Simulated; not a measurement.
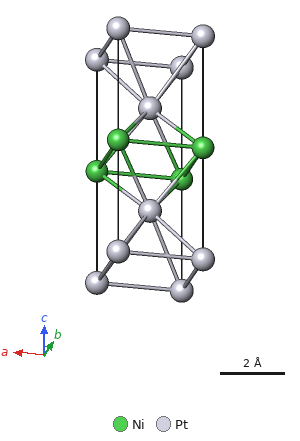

Normal modes of solid NiPt3 (a generated structure), space group P4/mmm (No. 123), at the zone centre. The picture is a ball-and-stick view of the cell of the calculation, seen from a free direction.

These are results of an electronic-structure code, DFT PBE, scalar-relativistic, plane waves, PAW, not measurements. (plane-wave cutoff 420 eV; k-point mesh 16 × 16 × 6; occupations gaussian; smearing width 0.2 eV; collinear spin)

The frequencies depend somewhat on the k-mesh and the smearing.

**List the optical modes.**

The calculation's cell holds 4 atoms, so there are 9 optical modes, in 6 levels. The optical modes span E_g + 2E_u + A₁g + 2A₂u. No level is unstable.

| level | symmetry | frequency (cm⁻¹) | activity |
| --- | --- | --- | --- |
| 1 | E_g | 77 | Raman-active |
| 2 | E_u | 87 | infrared-active |
| 3 | A₁g | 128 | Raman-active |
| 4 | A₂u | 152 | infrared-active |
| 5 | E_u | 175 | infrared-active |
| 6 | A₂u | 232 | infrared-active |

The crystal is a metal, so free carriers screen the infrared response.

The modes drawn as arrows (one member of each degenerate set):

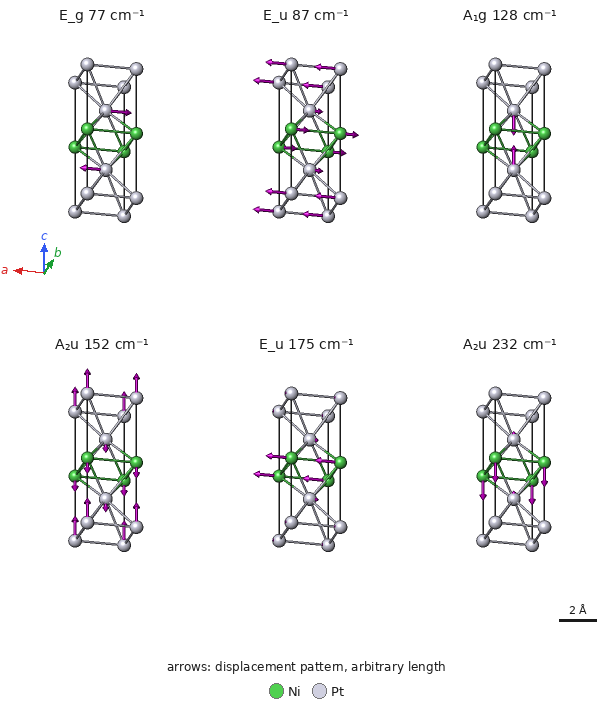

Cost: the PBE phonon run behind this took 23 min on one thread of Intel Xeon 6975P-C (Granite Rapids), with a peak memory of 2 GiB. Command: `dft run input.yaml --threads 1 --pin off --max-ram 2560MiB --backend cpu --events-out ev --progress --plain --runs-dir out`. The host was shared, so the time is rough. The program was a development build.
